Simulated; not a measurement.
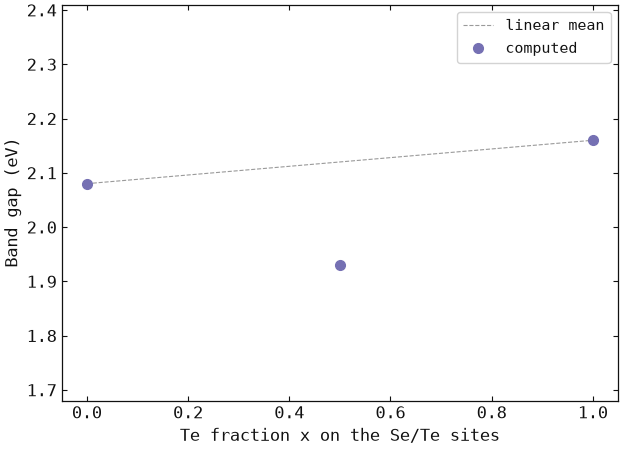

Band gap against composition for ordered alloys between CdSe (x = 0) and CdTe (x = 1) on the zincblende lattice, each cell relaxed with r2SCAN. Gaps are the smallest over the k points computed, and direct or indirect in the zone of each ordered cell. Method: PBE0, built-in PAW set, no spin polarisation, no spin-orbit coupling.

> How large is the bowing?

With b = (linear mean − gap)/[x(1 − x)], the cells give 0.8 eV for Cd2TeSe (CuAu order).

| cell | x | atoms | space group | volume (Å³/atom) | gap (eV) | kind |
| --- | --- | --- | --- | --- | --- | --- |
| CdSe | 0.00 | 2 | F-43m | 28.87 | 2.08 | direct |
| Cd2TeSe | 0.50 | 4 | P-4m2 (CuAu order) | 31.95 | 1.93 | direct |
| CdTe | 1.00 | 2 | F-43m | 35.29 | 2.16 | direct |

The end compounds differ by 6.9 % in lattice parameter (cube root of the volume). Small ordered cells aren't random alloys; their gaps depend on the ordering. The PAW data sets were made with another functional. Spin-orbit coupling is left out, which matters for Te and Se. Cd2TeSe and CdTe: the k mesh is thin for exact exchange. The usual form of CdSe is wurtzite, though both occur. Cd2TeSe: the cell was built by a generator and needn't be a form met in nature.

Time and hardware: 3 timed runs behind this (PBE0 single point; inputs of 2 to 4 atoms) took 17 s to 1.8 min of wall time each, on 2 to 4 threads of Arm Neoverse V1 or Arm Neoverse V2 (where recorded). Some hosts were shared, so the times are rough. The program was a development build.
